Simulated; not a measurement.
**SrScCuS₃: density, localisation and related maps**

```cif
data_structure
_symmetry_space_group_name_H-M 'P 1'
_symmetry_Int_Tables_number 1
_cell_length_a 3.9242
_cell_length_b 12.9939
_cell_length_c 10.0542
_cell_angle_alpha 90.000
_cell_angle_beta 90.000
_cell_angle_gamma 90.000
_cell_volume 512.67
loop_
_atom_site_label
_atom_site_type_symbol
_atom_site_fract_x
_atom_site_fract_y
_atom_site_fract_z
_atom_site_occupancy
Sc1 Sc 0.00000 0.00000 0.00000 1
Sc2 Sc 0.50000 0.50000 0.00000 1
Sc3 Sc 0.00000 0.00000 0.50000 1
Sc4 Sc 0.50000 0.50000 0.50000 1
Sr1 Sr 0.00000 0.74784 0.25000 1
Sr2 Sr 0.50000 0.24784 0.25000 1
Sr3 Sr 0.00000 0.25216 0.75000 1
Sr4 Sr 0.50000 0.75216 0.75000 1
Cu1 Cu 0.00000 0.47066 0.25000 1
Cu2 Cu 0.50000 0.97066 0.25000 1
Cu3 Cu 0.00000 0.52934 0.75000 1
Cu4 Cu 0.50000 0.02934 0.75000 1
S1 S 0.00000 0.36458 0.06370 1
S2 S 0.50000 0.86458 0.06370 1
S3 S 0.00000 0.63542 0.56370 1
S4 S 0.50000 0.13542 0.56370 1
S5 S 0.00000 0.63542 0.93630 1
S6 S 0.50000 0.13542 0.93630 1
S7 S 0.00000 0.36458 0.43630 1
S8 S 0.50000 0.86458 0.43630 1
S9 S 0.00000 0.07580 0.25000 1
S10 S 0.50000 0.57580 0.25000 1
S11 S 0.00000 0.92420 0.75000 1
S12 S 0.50000 0.42420 0.75000 1
```

Space group Cmcm; built by placing these elements on a known structure type; not relaxed (largest force 0.6 eV/Å); computed pressure about −4 GPa in this cell; computed without spin polarisation.

The calculation used an electronic-structure code, DFT, PAW plane waves, PBE.

The density is the valence pseudo-density of a PAW calculation; it isn't the true density close to the nuclei.

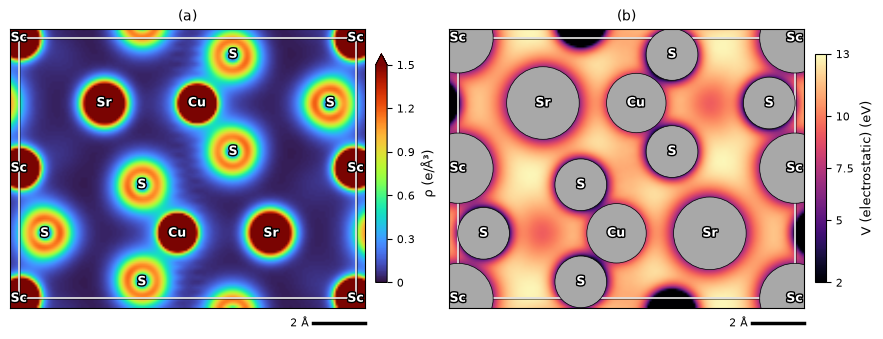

Figure 1. (a) valence charge density (pseudo); (b) electrostatic potential energy of an electron on the (100) plane of the conventional cell. Grey discs cover the atomic cores in the potential map.

What do the fields say about this system?

Answer.
- The plane passes through Sc, Sr, Cu and S nuclei.
- Cu–S (2.33 Å): ρ is about 0.5 e/Å³ halfway.
- Sc–S (2.70 Å): the density is about 0.28 e/Å³ at the midpoint.
- Between the atoms the lowest density in this plane is 0.02 e/Å³.
- Outside the cores the potential energy rises away from the atoms and is highest about 2.0 Å from the nearest atoms; its zero is arbitrary.

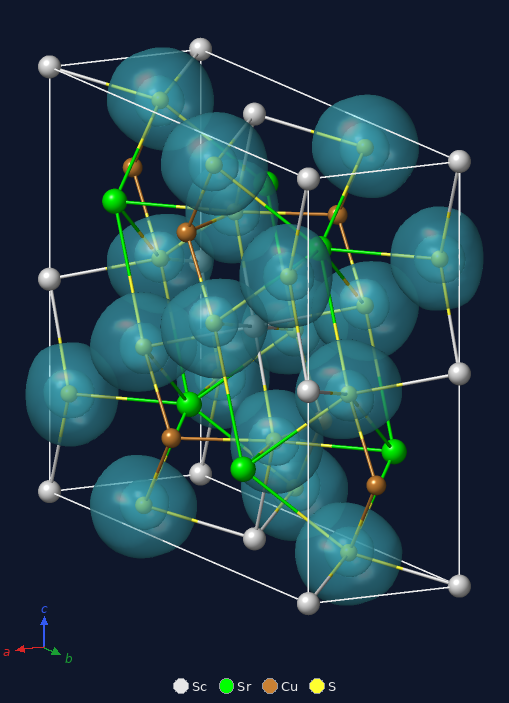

Figure 2. Isosurface of the electron localisation function at 0.75 (cyan), seen at an oblique angle. Only the valence region is drawn (cores and ρ < 0.01 e/Å³ removed). Sticks mark near contacts.

What do the ELF domains correspond to?

Answer. At this value the surface marks out twelve regions wrapped around S (the valence shell of each), counted in one cell of 24 atoms. Any copies at cell faces, edges or corners count once.


Cu–S (2.33 Å): the ELF peaks at about 0.80 in the valence shell of S, 0.8 Å from its nucleus, and is about 0.40 at the midpoint. Sc–S (2.70 Å): the ELF peaks at about 0.85 in the valence shell of S, 0.8 Å from its nucleus, and is about 0.45 at the midpoint.

The run behind this (12 atoms in its input) took 53 s of wall time on one thread (processor not recorded). The command was `dft run input.yaml --threads 1 --pin off --max-ram 2560MiB --backend cpu --events-out ev --progress --plain --runs-dir out`. The program was a development build.
